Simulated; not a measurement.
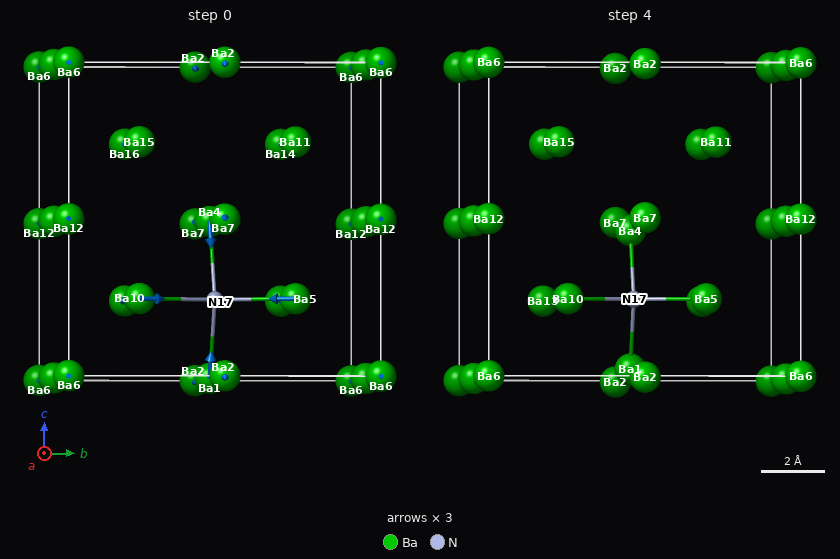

The structure of a defect cell of composition Ba₁₆N before (left) and after (right) a relaxation, at one scale. The blue arrows give the displacements, magnified 3 times.

A ball-and-stick model of the cell of the calculation (origin shifted), seen from a free direction.

It is an interstitial N in bcc Ba. The run was meant to prepare an end point of a later path (interstitial hop) calculation, from a guessed geometry.

These are results of DFT PBE, scalar-relativistic, plane waves, PAW, not measurements. (plane-wave cutoff 420 eV; k-point mesh 2 × 2 × 2; occupations fermi dirac; smearing width 0.15 eV; no spin polarisation; atoms relaxed in a fixed cell; force threshold 0.03 eV/Å; at most 60 steps)

Summarise the run.

The energy falls by 0.950 eV per cell of the calculation in 3 accepted moves (4 points after the start). Largest force component: 1.2 eV/Å at the start, 0.028 eV/Å at the end. 1 step only repeated the SCF at the same geometry. The largest moves, 0.31 Å, are those of Ba atoms. By element the largest moves are Ba 0.31 Å, N 0.04 Å. The lattice vectors keep their values. Near-neighbour distances that change, for instance: Ba–N 2.833 → 2.501 Å, Ba–N 2.807 → 2.501 Å, Ba–N 2.763 → 2.501 Å. Bond angles that change, for instance: Ba–N–Ba 128.0° → 125.5°.

Limits of the set-up: the cell has an odd number of electrons but was run without spin polarisation.

The PBE relaxation behind this (17 atoms in its input) needed 1.7 min of wall time on 4 threads of AMD EPYC 7R43 (Zen 3), with a peak memory of 3.2 GiB. The command was `dft run input.yaml --threads 4 --pin off --max-ram 10240MiB --backend cpu --events-out ev --progress --plain --runs-dir out`. The host was shared, so the time is rough. The program was a development build.
